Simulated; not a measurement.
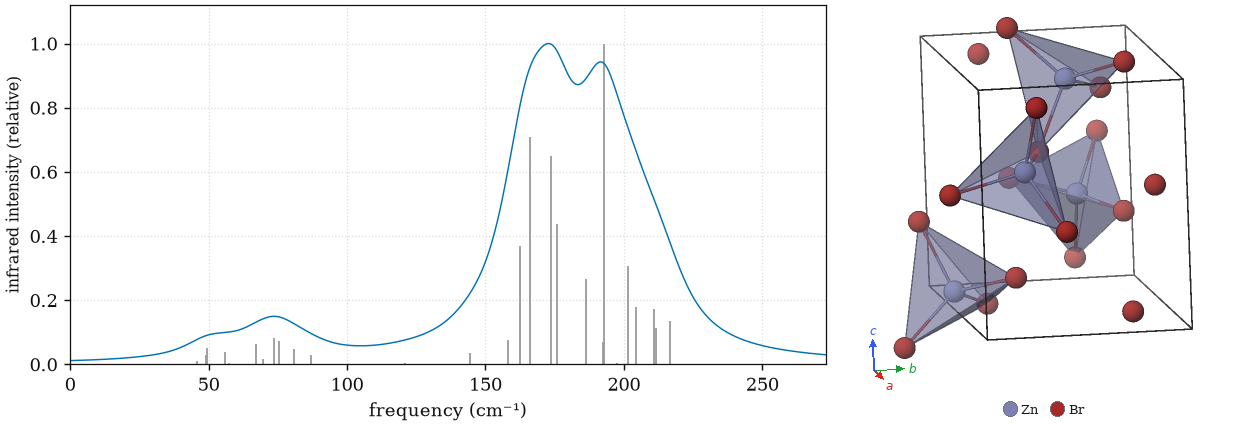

Method: infrared-active and silent optical phonons at the zone centre of an insulator with atoms at rest in the given cell, intensity summed over the level, zero macroscopic field, imaginary frequencies are negative; PAW. Level: PBE, no spin polarisation.

- wave cutoff: 420 eV
- k mesh: 4×4×4
- occupations: fixed
- pressure: 0 GPa

The given structure:
```
CELL_PARAMETERS angstrom
7.82524 0.00000 -0.01015
0.00000 6.60931 0.00000
-1.21159 0.00000 7.76977
ATOMIC_POSITIONS crystal
Zn 0.95658 0.22377 0.65207
Zn 0.04342 0.72377 0.34793
Zn 0.35923 0.02251 0.05427
Zn 0.64077 0.52251 0.94573
Br 0.11562 0.37548 0.44134
Br 0.88438 0.87548 0.55866
Br 0.11870 0.24766 0.94396
Br 0.67093 0.37060 0.66588
Br 0.32907 0.87060 0.33412
Br 0.88130 0.74766 0.05604
Br 0.60087 0.25972 0.15143
Br 0.39913 0.75972 0.84857
```

Figure. Infrared spectrum of the zone-centre phonons for ZnBr₂, space group P2_1 (No. 4) (cell built by us, not taken from a database). Lines are broadened by Lorentzians of 20 cm⁻¹ full width; the spectrum is scaled to its strongest line. These are zero-field (TO) frequencies; inactive modes don't show. The conventional cell is drawn beside the plot.

The strongest infrared line is at 192.7 cm⁻¹, followed by 165.9 (71 % of it), 173.7 (65 % of it) and 176.0 (44 % of it).

Input of the run:
```
crystal:
  lattice:
    - [7.825244039, 0.0, -0.0101499656]
    - [0.0, 6.6093131837, 0.0]
    - [-1.2115852799, 0.0, 7.7697711413]
  atoms:
    - { symbol: Zn, position: [0.956575445, 0.2237737599, 0.6520680728] }
    - { symbol: Zn, position: [0.043424555, 0.7237737599, 0.3479319272] }
    - { symbol: Zn, position: [0.3592280179, 0.0225068503, 0.054273723] }
    - { symbol: Zn, position: [0.6407719821, 0.5225068503, 0.945726277] }
    - { symbol: Br, position: [0.1156202471, 0.3754770034, 0.4413416367] }
    - { symbol: Br, position: [0.8843797529, 0.8754770034, 0.5586583633] }
    - { symbol: Br, position: [0.1187021659, 0.2476607257, 0.9439610363] }
    - { symbol: Br, position: [0.670926318, 0.37060155, 0.6658831461] }
    - { symbol: Br, position: [0.329073682, 0.87060155, 0.3341168539] }
    - { symbol: Br, position: [0.8812978341, 0.7476607257, 0.0560389637] }
    - { symbol: Br, position: [0.6008658626, 0.2597188164, 0.1514328696] }
    - { symbol: Br, position: [0.3991341374, 0.7597188164, 0.8485671304] }
basis:
  ecutwfc: 420
kpoints:
  mp_grid: { grid: [4, 4, 4] }
hamiltonian:
  xc: pbe
scf:
  occupations: { method: fixed }
output:
  eigenvalues: true
phonons:
  method: dfpt
  dielectric: true
  rigid_motions: translations
```

Run as:
```bash
dft run input.yaml --threads 4 --pin off --max-ram 8192MiB --backend cpu --events-out ev --progress --plain --runs-dir out
```

The PBE phonon run behind this took 4.1 min of wall time on 4 threads of AMD EPYC 9R45 (Zen 5), with a peak memory of 5 GiB. The host was shared, and the program was a development build.
